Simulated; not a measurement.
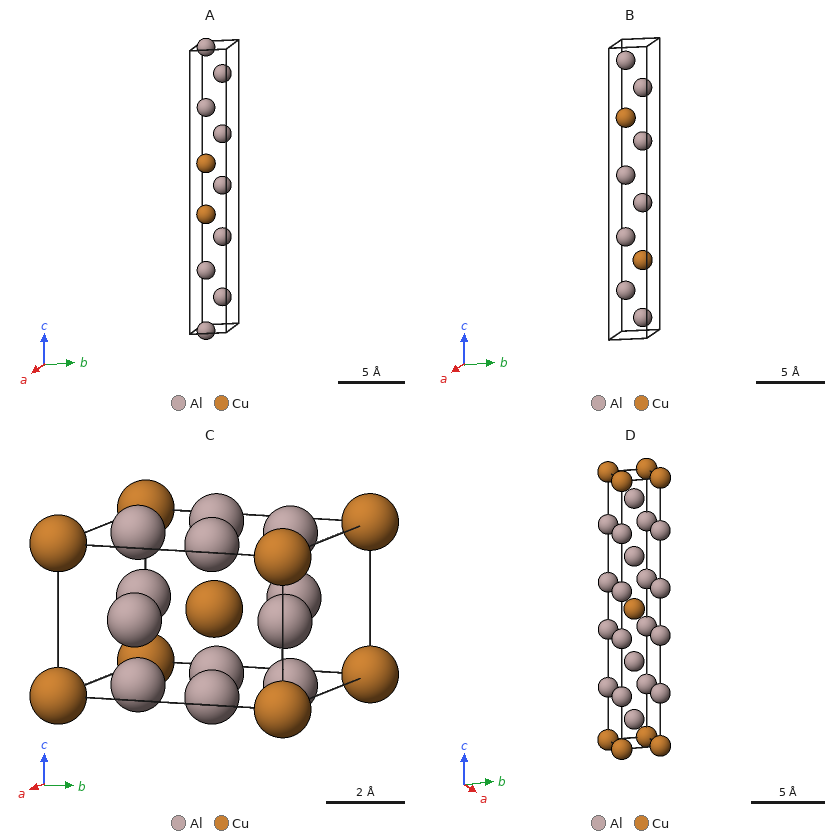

Four structures of Al$_{4}$Cu, each relaxed to rest (conventional cells in solid outline, small ones repeated, each panel with its own scale). Method: DFT PBE, scalar-relativistic, plane waves, PAW, without spin polarisation.

### Name the structure in each panel.

A: 10 atoms a cell on a primitive hexagonal lattice, P-6m2; B: 10 atoms a cell on a primitive hexagonal lattice, P6_3/mmc; C: 10 atoms a cell on a body-centred tetragonal lattice, I4/m; D: 10 atoms a cell on a body-centred tetragonal lattice, I4/mmm.

### Rank them by energy, lowest first.

D, then C (+36 meV/atom), A (+52 meV/atom) and B (+60 meV/atom), energies at zero smearing.

### Collect the results in a table.

| panel | structure | E − E(lowest) (meV/atom) | volume (Å³/atom) | gap (eV) |
| --- | --- | --- | --- | --- |
| D | I4/mmm | 0 | 15.3 | metal |
| C | I4/m | 36 | 15.4 | metal |
| A | P-6m2 | 52 | 15.5 | metal |
| B | P6_3/mmc | 60 | 15.5 | metal |

Some of these may be structure types tried for this composition rather than known phases, and the most stable form need not be among them. Gaps are taken on the k-mesh, the band path or extra points of each run.

Cost: 4 timed runs behind this (PBE cell relaxation; inputs of 5 to 10 atoms) needed 2.4 to 6.5 min of wall time each, on one thread of Intel Xeon at 2.7 GHz. Launch command: `dft run input.yaml --threads 1 --pin off --max-ram 2560MiB --backend cpu --events-out ev --progress --plain --runs-dir out`. The hosts were shared, and the program was a development build.
